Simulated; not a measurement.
# What a change does: geometry relaxation on LaBi

System: LaBi (Pm-3m, 2 atoms in the cell).
Method of run A: DFT, r2SCAN, plane waves, PAW, no spin polarisation.

The structure was built on a prototype by a generator. The geometry comes from this level: PBE. Text and figures count atoms from 1; the logs count them from 0 in places.

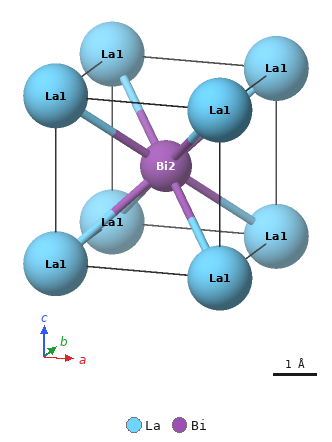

Fig. 1: The starting structure (ball-and-stick view of the cell of the calculation, seen slightly off an axis; atoms are numbered from 1 in the order of the input). Near neighbours in the crystal (not all of them lie inside the picture): La has 8 Bi at 3.51 Å; Bi has 8 La at 3.51 Å.

Input file, run A:
```yaml
crystal:
  lattice:
    - [4.0522451212, 0.0, 0.0]
    - [0.0, 4.0522451212, 0.0]
    - [0.0, 0.0, 4.0522451212]
  atoms:
    - { symbol: La, position: [0.0, 0.0, 0.0] }
    - { symbol: Bi, position: [0.5, 0.5, 0.5] }
kpoints:
  mp_grid: { grid: [6, 6, 6] }
hamiltonian:
  xc: r2scan
scf:
  occupations: { method: fermi_dirac, width: 0.02 }
relax:
  f_tol: 0.005
  cell: {}
```

Launched with:
```bash
dft run input.yaml --threads 2 --pin off --max-ram 2211MiB --backend cpu --events-out ev --progress --plain --runs-dir out
```

Hardware: 2 threads of AMD EPYC (Zen 3), 189 GiB of memory available, shared host.

Output, shortened to warnings, some set-up lines, iterations and results (run A):
```
Basis set: ecut = 500 eV, 1743 PW (Γ), exchange–correlation on 120×120×120 points (64 copies of the dense FFT grid, shifted against one another)
Symmetry: 48 space group operations
k-points: 20 of 216
Initial density: superposition of atomic densities (neutral atoms: chi_scale 0, normalization atom), corrected by the library's trained network
[...]
SCF iter   1: F=—  HF=-18677.722289 eV  |F-HF|=—  |Δ(HF+E_count)|=         —  Δρ=1.29e-2  dr2=3.31e-1  dr2_τ=5.55e-3  ethr=1.77e-3  ⟨swp⟩=5.2  Hψ=1589  notcnv=0
SCF iter   2: F=—  HF=-18677.740469 eV  |F-HF|=—  |Δ(HF+E_count)|=   1.82e-2  Δρ=6.69e-3  dr2=7.70e-2  dr2_τ=1.30e-3  ethr=1.27e-3  ⟨swp⟩=3.4  Hψ=724  notcnv=0
SCF iter   3: F=—  HF=-18677.737348 eV  |F-HF|=—  |Δ(HF+E_count)|=   3.12e-3  Δρ=2.04e-3  dr2=3.16e-3  dr2_τ=1.54e-4  ethr=2.96e-4  ⟨swp⟩=3.1  Hψ=574  notcnv=0
SCF iter   4: F=—  HF=-18677.739995 eV  |F-HF|=—  |Δ(HF+E_count)|=   2.65e-3  Δρ=7.10e-4  dr2=5.50e-4  dr2_τ=1.11e-5  ethr=1.21e-5  ⟨swp⟩=3.0  Hψ=726  notcnv=0
SCF iter   5: F=—  HF=-18677.740242 eV  |F-HF|=—  |Δ(HF+E_count)|=   2.47e-4  Δρ=1.95e-4  dr2=3.70e-5  dr2_τ=1.02e-6  ethr=2.12e-6  ⟨swp⟩=2.4  Hψ=578  notcnv=0
[... 18 lines ...]
SCF iter   2: F=—  HF=-18677.740354 eV  |F-HF|=—  |Δ(HF+E_count)|=   1.58e-5  Δρ=2.11e-6  dr2=5.21e-10  dr2_τ=3.99e-10  ethr=6.07e-12  ⟨swp⟩=4.0  Hψ=1094  notcnv=0
SCF iter   3: F=—  HF=-18677.740354 eV  |F-HF|=—  |Δ(HF+E_count)|=   2.52e-9  Δρ=3.48e-7  dr2=5.55e-11  dr2_τ=4.24e-11  ethr=2.00e-12  ⟨swp⟩=2.0  Hψ=605  notcnv=0
SCF iter   4: F=-18677.740354 eV  HF=-18677.740354 eV  |F-HF|=1.46e-11  |Δ(HF+E_count)|=  1.02e-10  Δρ=1.31e-7  dr2=9.06e-12  dr2_τ=1.66e-12  ethr=1.00e-12  ⟨swp⟩=6.6  …
SCF 4 converged in 4 iterations: F = -18677.740354 eV  dr2 = 9.06e-12
relax step   4: F+E_penalty+E_count = -18677.74035416 eV  Δ(F+E_penalty+E_count) = +3.803e-5 eV  max|allowed force component| = 1.397e-29 eV/Å  Δτ_max = 0.0000 Å  P = -0.001 …
basis re-selected at this cell: Δ(F+E_penalty+E_count) = +3.803e-5 eV, ΔP = -0.000 GPa vs the last step (what re-selecting the basis moved, of the pressure what is left beyond the Pulay correction that the steps carried, after the strain that the cell walked since its last selection, with what the …
SCF converged after 4 iterations
Free energy (F): -18677.740354 eV
Harris-Foulkes:  -18677.740354 eV  (|F-HF|=1.46e-11)
Internal energy: -18677.739493 eV  (E = F + TS)
E sigma→0 (E₀):  -18677.739924 eV
Entropy (-TS):   -0.000861 eV (-0.430 meV/atom)
Fermi energy:    11.765582 eV
--- Per-component energies (eV) ---
  E_band       = -128.328711
  E_kinetic    = 494.061200
  E_local      = -1801.259973  (includes V_loc(G=0)·N_el)
  E_nonlocal   = 654.057972
  E_hartree    = 591.072552
  E_xc         = -272.034820
  E_vxc        = -315.342439  (∫ρ·V_xc dr)
  E_paw        = -16128.157683  (= ΣΔE_a)
  E_vpaw       = -360.779060  (= ΣTr[D̂ρ^β])
  E_aug_tail   = -0.000288  (compensation charges beyond the density's cutoff)
  E_vtau       = 18.788719  (kinetic-family band-sum trace: ∫τ·v_τ [+ j·A + Jᵃ·Aᵃ] dr)
  E_ewald      = -2216.422513
  E_core_change = 0.944060  (= ΣΔE_core)
  E_smearing   = -0.000861  (= −TS)
  E_closure    = 0.000000  (closes the sum)
  Σ components = -18677.740354   (vs F -18677.740354, Δ=0.00e0)
--- Forces (eV/Å), atoms counted from 1 ---
  atom   1  La     0.00000000     0.00000000    -0.00000000
  atom   2  Bi     0.00000000    -0.00000000     0.00000000
  max |Σ_I F_I| component: 2.68e-29 eV/Å
--- Stress (GPa, compression-positive) ---
       -0.000623       0.000000       0.000000
        0.000000      -0.000623      -0.000000
        0.000000      -0.000000      -0.000623
  P = ⅓ Tr σ = -0.0006 GPa (-0.006 kbar)
--- Relaxed structure (3 steps of the walk, 3 accepted, 1 SCFs on fresh bases) ---
  F+E_penalty+E_count = -18677.74035416 eV   max|allowed force component| = 1.397e-29 eV/Å   (the final SCF, on the basis selected at the relaxed cell)
  cell:  # Å, volume = 66.3623 Å³
    - [4.048620858730408, 4.81482486096809e-35, -1.6049416203226965e-35]
    - [4.81482486096809e-35, 4.048620858730408, 0.0]
    - [0.0, 0.0, 4.048620858730408]
  atoms:
    - { symbol: La, position: [-3.7130842879812436e-36, 1.0056269945861288e-37, 1.2376947626021795e-37] }
    - { symbol: Bi, position: [0.5, 0.5, 0.5] }
```

Run B used a changed input.

The two runs side by side:

```tsv
quantity	run A	run B
outcome	converged	converged
free energy per atom (eV)	−9338.8702	−9202.4979
energy per atom, smearing taken to zero (eV)	−9338.8700	−9202.4969
pressure (GPa)	0.00	0.00
volume per atom (Å³)	33.18	31.56
largest force (eV/Å)	0.000	0.000
SCF iterations	20	25
irreducible k-points	20	20
wall time (shared host)	17 s	11 s
```

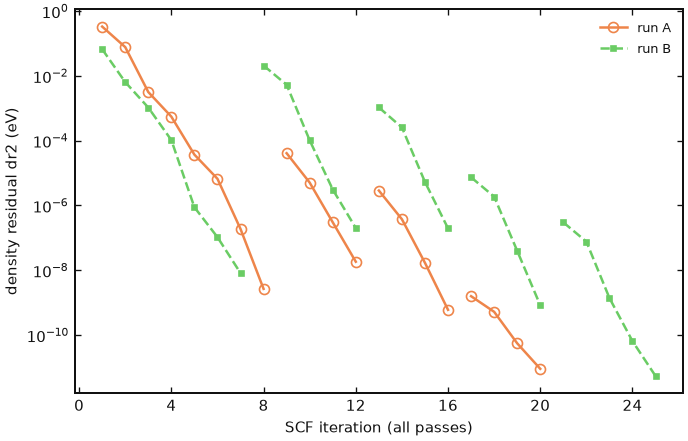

Fig. 2: Convergence of the two runs: density residual dr2 against the SCF iteration. A break in a curve parts two SCF passes. Run A takes 20 iterations in all, and run B takes 25.

Which change of the input explains these differences?

The change (lines with − go, lines with + come):
```diff
-  xc: r2scan
+  xc: pbesol
```

The total energies belong to different methods, so their difference says nothing on which is more stable or more accurate. The volume per atom goes from 33.18 to 31.56 Å³. The functional changes from r2SCAN to PBEsol. The SCF takes 25 iterations over all geometry steps against 20. The default cutoff goes from 500 to 420 eV with the change. On the same kind of shared host run B took about 0.66 times as long.

Output, shortened to warnings, some set-up lines, iterations and results (run B):
```
Basis set: ecut = 420 eV, 1309 PW (Γ), exchange–correlation on 60×60×60 points (8 copies of the dense FFT grid, shifted against one another)
Symmetry: 48 space group operations
k-points: 20 of 216
Initial density: superposition of atomic densities (neutral atoms: chi_scale 0, normalization atom), corrected by the library's trained network
[...]
SCF iter   1: F=—  HF=-18404.979458 eV  |F-HF|=—  |Δ(HF+E_count)|=         —  Δρ=7.21e-3  dr2=6.63e-2  ethr=1.77e-3  ⟨swp⟩=4.5  Hψ=1509  notcnv=0
SCF iter   2: F=—  HF=-18404.967114 eV  |F-HF|=—  |Δ(HF+E_count)|=   1.23e-2  Δρ=3.28e-3  dr2=6.42e-3  ethr=2.55e-4  ⟨swp⟩=2.2  Hψ=612  notcnv=0
SCF iter   3: F=—  HF=-18404.966269 eV  |F-HF|=—  |Δ(HF+E_count)|=   8.45e-4  Δρ=1.26e-3  dr2=1.05e-3  ethr=2.47e-5  ⟨swp⟩=2.4  Hψ=690  notcnv=0
SCF iter   4: F=—  HF=-18404.966376 eV  |F-HF|=—  |Δ(HF+E_count)|=   1.07e-4  Δρ=3.83e-4  dr2=1.04e-4  ethr=4.03e-6  ⟨swp⟩=2.0  Hψ=430  notcnv=0
SCF iter   5: F=—  HF=-18404.966399 eV  |F-HF|=—  |Δ(HF+E_count)|=   2.26e-5  Δρ=4.46e-5  dr2=8.78e-7  ethr=3.99e-7  ⟨swp⟩=2.9  Hψ=612  notcnv=0
[... 25 lines ...]
SCF iter   3: F=—  HF=-18404.995702 eV  |F-HF|=—  |Δ(HF+E_count)|=   1.32e-8  Δρ=2.92e-6  dr2=1.39e-9  ethr=2.94e-10  ⟨swp⟩=2.0  Hψ=552  notcnv=0
SCF iter   4: F=—  HF=-18404.995702 eV  |F-HF|=—  |Δ(HF+E_count)|=  2.00e-10  Δρ=4.50e-7  dr2=6.46e-11  ethr=5.36e-12  ⟨swp⟩=2.0  Hψ=578  notcnv=0
SCF iter   5: F=-18404.995702 eV  HF=-18404.995702 eV  |F-HF|=0.00e0  |Δ(HF+E_count)|=  1.82e-11  Δρ=7.01e-8  dr2=5.43e-12  ethr=1.00e-12  ⟨swp⟩=6.2  Hψ=1740  notcnv=0
SCF 5 converged in 5 iterations: F = -18404.995702 eV  dr2 = 5.43e-12
relax step   5: F+E_penalty+E_count = -18404.99570213 eV  Δ(F+E_penalty+E_count) = +3.358e-4 eV  max|allowed force component| = 1.683e-29 eV/Å  Δτ_max = 0.0000 Å  P = +0.001 …
basis re-selected at this cell: Δ(F+E_penalty+E_count) = +3.358e-4 eV, ΔP = +0.002 GPa vs the last step (what re-selecting the basis moved, of the pressure what is left beyond the Pulay correction that the steps carried, after the strain that the cell walked since its last selection, with what the …
SCF converged after 5 iterations
Free energy (F): -18404.995702 eV
Harris-Foulkes:  -18404.995702 eV  (|F-HF|=0.00e0)
Internal energy: -18404.991830 eV  (E = F + TS)
E sigma→0 (E₀):  -18404.993766 eV
Entropy (-TS):   -0.003872 eV (-1.936 meV/atom)
Fermi energy:    12.254530 eV
--- Per-component energies (eV) ---
  E_band       = -98.291818
  E_kinetic    = 497.067868
  E_local      = -1748.405435  (includes V_loc(G=0)·N_el)
  E_nonlocal   = 658.017884
  E_hartree    = 570.169039
  E_xc         = -288.491414
  E_vxc        = -291.489069  (∫ρ·V_xc dr)
  E_paw        = -15839.784135  (= ΣΔE_a)
  E_vpaw       = -353.820676  (= ΣTr[D̂ρ^β])
  E_aug_tail   = -0.000461  (compensation charges beyond the density's cutoff)
  E_ewald      = -2253.824436
  E_core_change = 0.259262  (= ΣΔE_core)
  E_smearing   = -0.003872  (= −TS)
  E_closure    = 0.000000  (closes the sum)
  Σ components = -18404.995702   (vs F -18404.995702, Δ=0.00e0)
--- Forces (eV/Å), atoms counted from 1 ---
  atom   1  La     0.00000000     0.00000000     0.00000000
  atom   2  Bi     0.00000000     0.00000000     0.00000000
  max |Σ_I F_I| component: 3.89e-29 eV/Å
--- Stress (GPa, compression-positive) ---
        0.000624       0.000000      -0.000000
        0.000000       0.000624       0.000000
       -0.000000       0.000000       0.000624
  P = ⅓ Tr σ = 0.0006 GPa (0.006 kbar)
--- Relaxed structure (4 steps of the walk, 4 accepted, 1 SCFs on fresh bases) ---
  F+E_penalty+E_count = -18404.99570213 eV   max|allowed force component| = 1.683e-29 eV/Å   (the final SCF, on the basis selected at the relaxed cell)
  cell:  # Å, volume = 63.1130 Å³
    - [3.9814345226297463, -3.209883240645393e-34, 9.62964972193618e-35]
    - [-3.5308715647099323e-34, 3.9814345226297463, -1.4444474582904269e-34]
[...]
```

For both runs: Spin–orbit coupling is left out, which matters for Bi.
